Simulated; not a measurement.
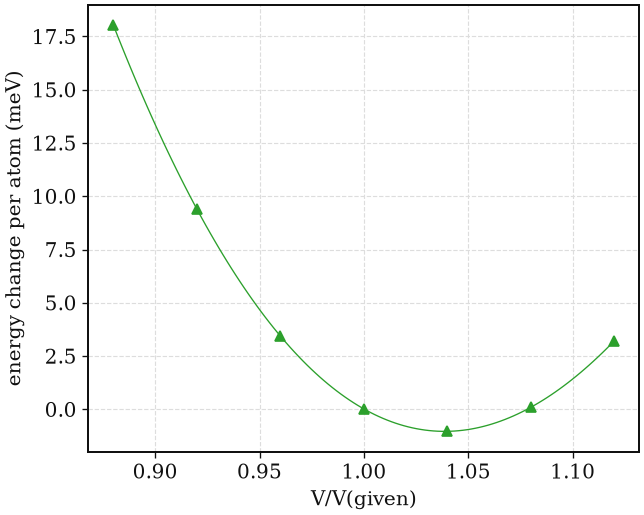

Plotted: energy change per atom against V/V(given) for Ba, space group Fd-3m (No. 227).

Structure:
```
Ba
1.0
     0.00000    5.44316    5.44316
     5.44316    0.00000    5.44316
     5.44316    5.44316    0.00000
Ba
2
Direct
  0.12500 0.12500 0.12500
  0.87500 0.87500 0.87500
```

How it was computed, with an electronic-structure code: plane-wave DFT, scalar-relativistic PAW made under PBE with cores redone for the functional, no dispersion; the given relaxed cell is scaled uniformly, energy at zero smearing counts from the unscaled cell, pressure at the given Fermi-Dirac smearing is positive in compression. Level: BLYP, no spin polarisation.

```csv
setting,value
wave cutoff,420 eV
smearing width,0.1 eV
k mesh,6×6×6
```

V(given) is 161.27 Å³/atom.

From this curve and the settings, what does the calculation give for the pressure at the same points?

The pressure falls from 0.18 GPa at V/V(given) 0.88 to −0.14 GPa at 1.12, and changes sign near 1.00.

```json
{"V/V(given)": "0.88", "pressure (GPa)": "0.18"}
{"V/V(given)": "0.92", "pressure (GPa)": "0.12"}
{"V/V(given)": "0.96", "pressure (GPa)": "0.06"}
{"V/V(given)": "1.00", "pressure (GPa)": "0.00"}
{"V/V(given)": "1.04", "pressure (GPa)": "-0.05"}
{"V/V(given)": "1.08", "pressure (GPa)": "-0.10"}
{"V/V(given)": "1.12", "pressure (GPa)": "-0.14"}
```

Run times: 7 timed runs behind this (BLYP equation of state; inputs of 2 atoms) took 3.5 to 5.1 s of wall time each (median 4.2 s), on 2 threads of Arm Neoverse V1. The hosts were shared with other jobs. The program was a development build.
